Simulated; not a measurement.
**ZrO: a changed input and its effect**

System: ZrO (4 atoms in the cell).
Method of the first run: DFT PBE, scalar-relativistic, plane waves, PAW, spin-polarised.

The structure was made by a generator, so it may or may not be a known phase. Text and figures count atoms from 1; the logs count them from 0 in places.

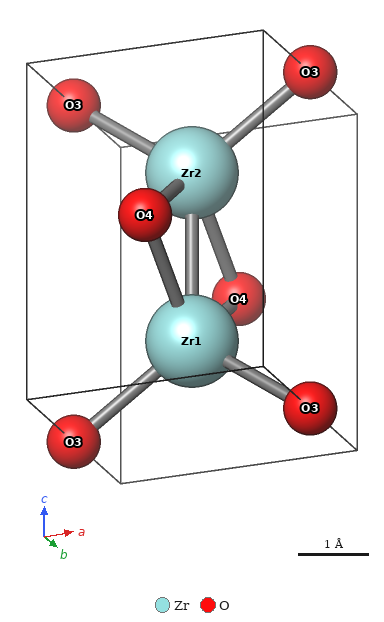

The input geometry (ball-and-stick view of the cell of the calculation, seen at an oblique angle; atoms are numbered from 1 in the order of the input). Near neighbours in the crystal (not all of them lie inside the picture): Zr has 4 O at 2.24 Å and 2 Zr at 2.59 Å; O has 4 Zr at 2.24 Å.

**Input, the first run**
```yaml
crystal:
  lattice:
    - [3.66443666, 0.0, 0.0]
    - [0.0, 3.66443666, 0.0]
    - [0.0, 0.0, 5.18229602]
  atoms:
    - { symbol: Zr, position: [0.5, 0.5, 0.25], spin: 1.0 }
    - { symbol: Zr, position: [0.5, 0.5, 0.75], spin: 1.0 }
    - { symbol: O, position: [0.0, 0.5, 0.0] }
    - { symbol: O, position: [0.5, 0.0, 0.5] }
basis:
  ecutwfc: 420
kpoints:
  mp_grid: { grid: [6, 6, 4] }
hamiltonian:
  xc: pbe
scf:
  occupations: { method: gaussian, width: 0.1 }
  lower_state_search: "off"
output:
  forces: true
  stress: true
  eigenvalues: true
  populations: true
magnetization:
  spin_polarized: true
```

Launched with:
```bash
dft run input.yaml --threads 1 --pin off --max-ram 2048MiB --backend cpu --events-out ev --progress --plain --runs-dir out
```

Hardware: 1 thread of Intel Xeon (Granite Rapids), 64 GiB of memory available, shared host.

**Output, shortened to warnings, some set-up lines, iterations and results (the first run)**
```
WARN: the starting moments were not kept: the SCF closed with an absolute magnetisation of 1.0e-6 μB, where they sum to 2 μB in size (2 sites). That is at most 0.1 of that sum. Measured as dr2_m measures the in/out step, that magnetisation stands 9.8e-14 eV from none, at or under the dr2_threshold of 1.0e-7 eV: it is no larger than a step whose dr2_m would equal this threshold. The system may …
Basis set: ecut = 420 eV, 1337 PW (Γ), exchange–correlation on 50×50×72 points (8 copies of the dense FFT grid, shifted against one another)
Symmetry: 16 space group operations
k-points: 30 of 144
Initial density: superposition of atomic densities (chi_scale 0.1, normalization cell, long waves kept (reshape's long-wave potential 0.00 eV rms))
[...]
SCF iter   1: F=—  HF=-9506.826384 eV  |F-HF|=—  |Δ(HF+E_count)|=         —  Δρ=7.28e-2 (↑5.85e-2 ↓7.28e-2)  dr2=1.31e1  dr2_m=4.05e-1  M=0.808 μB ∫|m|=0.878 μB  β_m=0.30  …
SCF iter   2: F=—  HF=-9504.926249 eV  |F-HF|=—  |Δ(HF+E_count)|=    1.90e0  Δρ=3.54e-2 (↑2.26e-2 ↓3.54e-2)  dr2=2.77e0  dr2_m=2.24e-1  M=0.826 μB ∫|m|=0.840 μB  β_m=0.30  …
SCF iter   3: F=—  HF=-9504.521272 eV  |F-HF|=—  |Δ(HF+E_count)|=   4.05e-1  Δρ=2.37e-2 (↑1.65e-2 ↓2.37e-2)  dr2=1.12e0  dr2_m=1.42e-1  M=0.706 μB ∫|m|=0.711 μB  β_m=0.30  …
SCF iter   4: F=—  HF=-9504.238082 eV  |F-HF|=—  |Δ(HF+E_count)|=   2.83e-1  Δρ=1.48e-2 (↑1.48e-2 ↓1.01e-2)  dr2=8.95e-2  dr2_m=8.40e-2  M=0.669 μB ∫|m|=0.669 μB  β_m=0.30  …
SCF iter   5: F=—  HF=-9504.256689 eV  |F-HF|=—  |Δ(HF+E_count)|=   1.86e-2  Δρ=1.00e-2 (↑1.00e-2 ↓8.40e-3)  dr2=4.51e-2  dr2_m=4.66e-2  M=0.633 μB ∫|m|=0.633 μB  β_m=0.30  …
[... 14 lines ...]
SCF iter  20: F=—  HF=-9504.297830 eV  |F-HF|=—  |Δ(HF+E_count)|=   6.06e-7  Δρ=1.34e-5 (↑1.34e-5 ↓1.13e-5)  dr2=1.68e-7  dr2_m=6.35e-8  M=0.003 μB ∫|m|=0.003 μB  β_m=0.98  …
SCF iter  21: F=-9504.297830 eV  HF=-9504.297830 eV  |F-HF|=3.55e-9  |Δ(HF+E_count)|=   3.91e-7  Δρ=3.29e-6 (↑3.29e-6 ↓2.68e-6)  dr2=1.08e-8  dr2_m=3.56e-9  M=0.001 μB …
SCF iter  22: F=-9504.297830 eV  HF=-9504.297830 eV  |F-HF|=1.09e-10  |Δ(HF+E_count)|=   2.21e-8  Δρ=4.09e-7 (↑4.09e-7 ↓3.11e-7)  dr2=2.06e-10  dr2_m=4.31e-11  M=0.000 μB …
SCF iter  23: F=-9504.297830 eV  HF=-9504.297830 eV  |F-HF|=0.00e0  |Δ(HF+E_count)|=  2.02e-10  Δρ=2.36e-8 (↑2.36e-8 ↓1.25e-8)  dr2=6.84e-13  dr2_m=1.06e-13  M=0.000 μB …
SCF 1 converged in 23 iterations: F = -9504.297830 eV  dr2 = 6.84e-13
SCF converged after 23 iterations
Magnetization: 0.0000 μB (18.0000 up, 18.0000 down)
Absolute magnetization: 0.0000 μB (∫|ρ↑−ρ↓|, with the PAW one-centre terms)
Spin contamination: 0.0000 ħ² per cell (⟨S²⟩ above its minimum at these occupations)
Per-site moments (μB) at R_I (Å): [(9.583565830431231e-8, 0.9256500010312251), (9.583565833344101e-8, 0.9256500010312249), (1.1068881267309783e-7, 0.9256500010312249), (1.1068881250917591e-7, 0.9256500010312251)]
Free energy (F): -9504.297830 eV
Harris-Foulkes:  -9504.297830 eV  (|F-HF|=0.00e0)
Internal energy: -9504.283369 eV  (E = F + TS)
E sigma→0 (E₀):  -9504.290600 eV
Entropy (-TS):   -0.014461 eV (-3.615 meV/atom)
Fermi energy:    11.140419 eV
--- Per-component energies (eV) ---
  E_band       = -277.356559
  E_kinetic    = 1018.073793
  E_local      = -2403.195254  (includes V_loc(G=0)·N_el)
  E_nonlocal   = 255.693966
  E_hartree    = 826.753289
  E_xc         = -470.944279
  E_vxc        = -570.283937  (∫ρ·V_xc dr)
  E_paw        = -6223.571751  (= ΣΔE_a)
  E_vpaw       = -231.156477  (= ΣTr[D̂ρ^β])
  E_aug_tail   = 0.004755  (compensation charges beyond the density's cutoff)
  E_ewald      = -2507.097886
  E_smearing   = -0.014461  (= −TS)
  E_closure    = -0.000000  (closes the sum)
  Σ components = -9504.297830   (vs F -9504.297830, Δ=0.00e0)
--- Forces (eV/Å), atoms counted from 1 ---
  atom   1  Zr     0.00000000     0.00000000     0.00000000
  atom   2  Zr    -0.00000000     0.00000000    -0.00000000
  atom   3  O      0.00000000    -0.00000000     0.00000000
  atom   4  O      0.00000000    -0.00000000    -0.00000000
  max |Σ_I F_I| component: 5.55e-17 eV/Å
--- Stress (GPa, compression-positive) ---
       -9.536399      -0.000000      -0.000000
       -0.000000      -9.536399       0.000000
       -0.000000       0.000000      10.546192
  P = ⅓ Tr σ = -2.8422 GPa (-28.422 kbar)
--- Löwdin populations: 4 sites ---
  site symbol       q [e]    m [muB]
     0     Zr     11.2179     0.0000
     1     Zr     11.2179     0.0000
     2      O      6.6595     0.0000
     3      O      6.6595     0.0000
  spilling = 0.006810 (of n_electrons = 36.000000)
```

The input of the second run differs as follows (lines with − go, lines with + come):
```diff
-    - { symbol: Zr, position: [0.5, 0.5, 0.25], spin: 1.0 }
-    - { symbol: Zr, position: [0.5, 0.5, 0.75], spin: 1.0 }
+    - { symbol: Zr, position: [0.5, 0.5, 0.25] }
+    - { symbol: Zr, position: [0.5, 0.5, 0.75] }
-  populations: true
-magnetization:
-  spin_polarized: true
```

Predict how the results change.

The energy is the same within 0.01 meV per atom. The SCF takes 7 iterations against 23. The two runs start from different initial densities, which also moves the count.

**Output, shortened to warnings, some set-up lines, iterations and results (the second run)**
```
Basis set: ecut = 420 eV, 1337 PW (Γ), exchange–correlation on 50×50×72 points (8 copies of the dense FFT grid, shifted against one another)
Symmetry: 16 space group operations
k-points: 30 of 144
Initial density: superposition of atomic densities (neutral atoms: chi_scale 0, normalization atom), corrected by the library's trained network
[...]
SCF iter   1: F=—  HF=-9504.302760 eV  |F-HF|=—  |Δ(HF+E_count)|=         —  Δρ=7.72e-3  dr2=4.16e-2  ethr=1.77e-3  ⟨swp⟩=4.2  Hψ=2883  notcnv=0
SCF iter   2: F=—  HF=-9504.296138 eV  |F-HF|=—  |Δ(HF+E_count)|=   6.62e-3  Δρ=2.87e-3  dr2=4.88e-3  ethr=1.15e-4  ⟨swp⟩=3.0  Hψ=1467  notcnv=0  defer=1
SCF iter   3: F=—  HF=-9504.297646 eV  |F-HF|=—  |Δ(HF+E_count)|=   1.51e-3  Δρ=1.06e-3  dr2=8.24e-4  ethr=1.36e-5  ⟨swp⟩=2.6  Hψ=1087  notcnv=0  defer=1
SCF iter   4: F=—  HF=-9504.297810 eV  |F-HF|=—  |Δ(HF+E_count)|=   1.64e-4  Δρ=3.65e-4  dr2=6.08e-5  ethr=2.29e-6  ⟨swp⟩=2.7  Hψ=1177  notcnv=0  defer=1
SCF iter   5: F=—  HF=-9504.297825 eV  |F-HF|=—  |Δ(HF+E_count)|=   1.55e-5  Δρ=1.05e-4  dr2=3.82e-6  ethr=1.69e-7  ⟨swp⟩=2.0  Hψ=885  notcnv=0  defer=1
SCF iter   6: F=—  HF=-9504.297830 eV  |F-HF|=—  |Δ(HF+E_count)|=   4.58e-6  Δρ=3.31e-5  dr2=4.21e-7  ethr=1.06e-8  ⟨swp⟩=2.0  Hψ=949  notcnv=0  defer=1
SCF iter   7: F=-9504.297830 eV  HF=-9504.297830 eV  |F-HF|=2.59e-8  |Δ(HF+E_count)|=   3.39e-7  Δρ=6.30e-6  dr2=1.46e-8  ethr=2.78e-10  ⟨swp⟩=5.1  Hψ=2553  notcnv=0
SCF 1 converged in 7 iterations: F = -9504.297830 eV  dr2 = 1.46e-8
SCF converged after 7 iterations
Free energy (F): -9504.297830 eV
Harris-Foulkes:  -9504.297830 eV  (|F-HF|=2.59e-8)
Internal energy: -9504.283369 eV  (E = F + TS)
E sigma→0 (E₀):  -9504.290599 eV
Entropy (-TS):   -0.014462 eV (-3.615 meV/atom)
Fermi energy:    11.140440 eV
--- Per-component energies (eV) ---
  E_band       = -277.355270
  E_kinetic    = 1018.073526
  E_local      = -2403.194215  (includes V_loc(G=0)·N_el)
  E_nonlocal   = 255.693880
  E_hartree    = 826.752506
  E_xc         = -470.944233
  E_vxc        = -570.283874  (∫ρ·V_xc dr)
  E_paw        = -6223.571701  (= ΣΔE_a)
  E_vpaw       = -231.156380  (= ΣTr[D̂ρ^β])
  E_aug_tail   = 0.004755  (compensation charges beyond the density's cutoff)
  E_ewald      = -2507.097886
  E_smearing   = -0.014462  (= −TS)
  E_closure    = 0.000000  (closes the sum)
  Σ components = -9504.297830   (vs F -9504.297830, Δ=0.00e0)
--- Forces (eV/Å), atoms counted from 1 ---
  atom   1  Zr     0.00000000     0.00000000     0.00000000
  atom   2  Zr    -0.00000000     0.00000000    -0.00000000
  atom   3  O      0.00000000     0.00000000    -0.00000000
  atom   4  O      0.00000000    -0.00000000    -0.00000000
  max |Σ_I F_I| component: 2.78e-17 eV/Å
--- Stress (GPa, compression-positive) ---
       -9.536577      -0.000000      -0.000000
       -0.000000      -9.536577       0.000000
       -0.000000       0.000000      10.546653
  P = ⅓ Tr σ = -2.8422 GPa (-28.422 kbar)
```

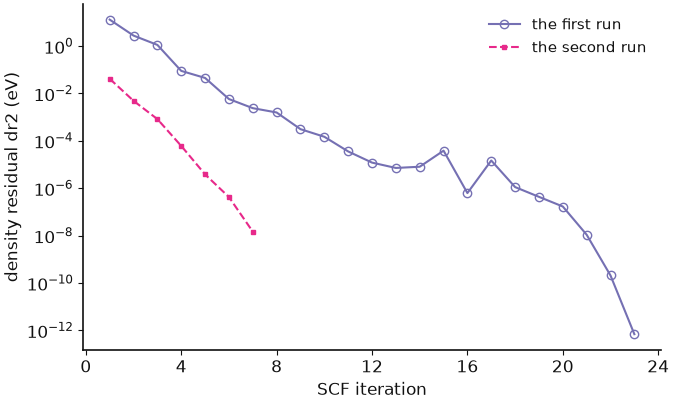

Convergence of the two runs: density residual dr2 against the SCF iteration. The first run takes 23 iterations in all, and the second run takes 7.

**The two runs side by side**

| quantity | the first run | the second run |
| --- | --- | --- |
| outcome | converged | converged |
| free energy per atom (eV) | −2376.0745 | −2376.0745 |
| energy per atom, smearing taken to zero (eV) | −2376.0726 | −2376.0726 |
| gap on the mesh (eV) | 0.00 | 0.00 |
| net moment of the cell (μB) | 0.00 | – |
| absolute moment of the cell (μB) | 0.00 | – |
| pressure (GPa) | −2.84 | −2.84 |
| largest force (eV/Å) | 0.000 | 0.000 |
| SCF iterations | 23 | 7 |
| irreducible k-points | 30 | 30 |
| plane waves at Γ | 1337 | 1337 |
| wall time (shared host) | 6.4 s | 1.6 s |

For the first run: Warnings: starting moments were lost or changed.
